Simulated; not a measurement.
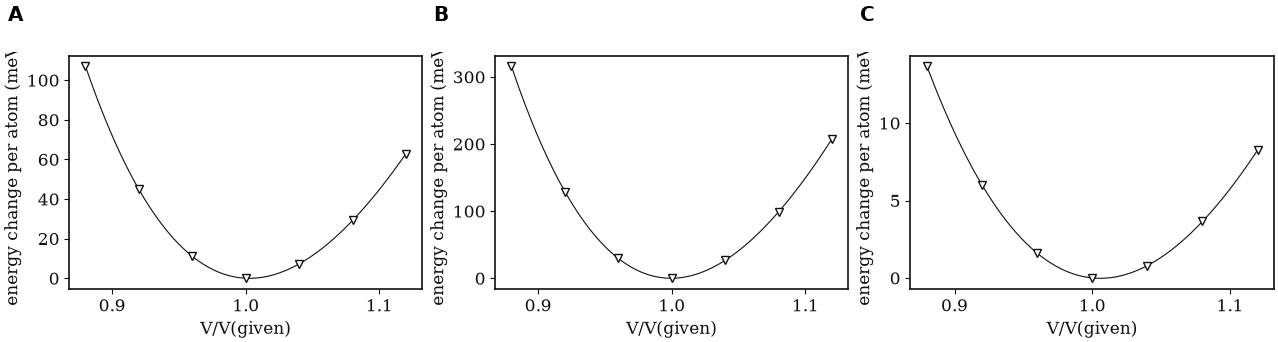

Each panel shows the energy change per atom against V/V(given) for one of these solids: Cs, P6_3/mmc (No. 194), 96.2 Å³/atom; Re, P6/mmm (No. 191), 14.6 Å³/atom; Sb, P6_3/mmc (No. 194), 25.7 Å³/atom.

Method: plane-wave DFT, scalar-relativistic PAW made under PBE with cores redone for the functional, no dispersion; the given relaxed cell is scaled uniformly, energy at zero smearing counts from the unscaled cell, pressure at the given Fermi-Dirac smearing is positive in compression. Level: LDA, no spin polarisation.

> Which panel belongs to which solid?

A is Sb (energy change per atom from 0 meV to 107 meV, V0 25.74 Å³/atom, B0 70.1 GPa); B is Re (energy change per atom from 0 meV to 316 meV, V0 14.55 Å³/atom, B0 387 GPa); C is Cs (energy change per atom from 0.00 meV to 13.67 meV, V0 96.78 Å³/atom, B0 2.45 GPa).

Run times: 21 timed runs behind this (inputs of 3 to 4 atoms) needed 2.4 to 9.4 s of wall time each (median 5.3 s), on 2 threads of Arm Neoverse V1 (where recorded). Some hosts were shared, and the program was a development build.
